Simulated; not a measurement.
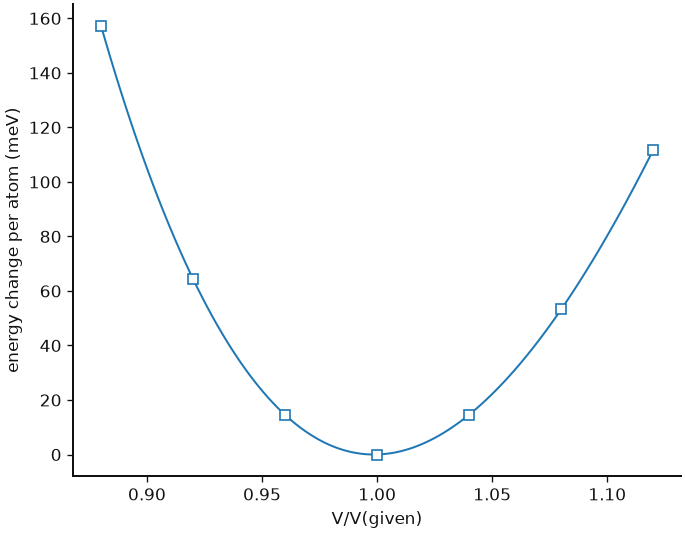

The plot gives the computed energy change per atom against V/V(given) for W, space group Fd-3m (No. 227).

Starting cell:
```yaml
crystal:
  lattice:
    - [0.00000, 2.92875, 2.92875]
    - [2.92875, 0.00000, 2.92875]
    - [2.92875, 2.92875, 0.00000]
  atoms:
    - { symbol: W, position: [0.12500, 0.12500, 0.12500] }
    - { symbol: W, position: [0.87500, 0.87500, 0.87500] }
```

Method: plane-wave DFT, scalar-relativistic PAW made under PBE with cores redone for the functional, no dispersion; the given relaxed cell is scaled uniformly, energy at zero smearing counts from the unscaled cell, pressure at the given Fermi-Dirac smearing is positive in compression. Level: revPBE, no spin polarisation.

wave cutoff 420 eV; smearing width 0.1 eV; k mesh 11×11×11.

V(given) is 25.12 Å³/atom.

From this curve and the settings, what does the calculation give for the pressure at the same points?

The pressure falls from 18.89 GPa at V/V(given) 0.88 to −10.57 GPa at 1.12, and changes sign near 1.00.

```csv
V/V(given),pressure (GPa)
0.88,18.89
0.92,11.32
0.96,5.11
1.00,-0.02
1.04,-4.24
1.08,-7.71
1.12,-10.57
```

Cost: 7 timed runs behind this (revPBE equation of state; inputs of 2 atoms) took 1 to 2.1 s of wall time each (median 1.5 s), on 2 threads of Arm Neoverse V2. The hosts were shared, and the program was a development build.
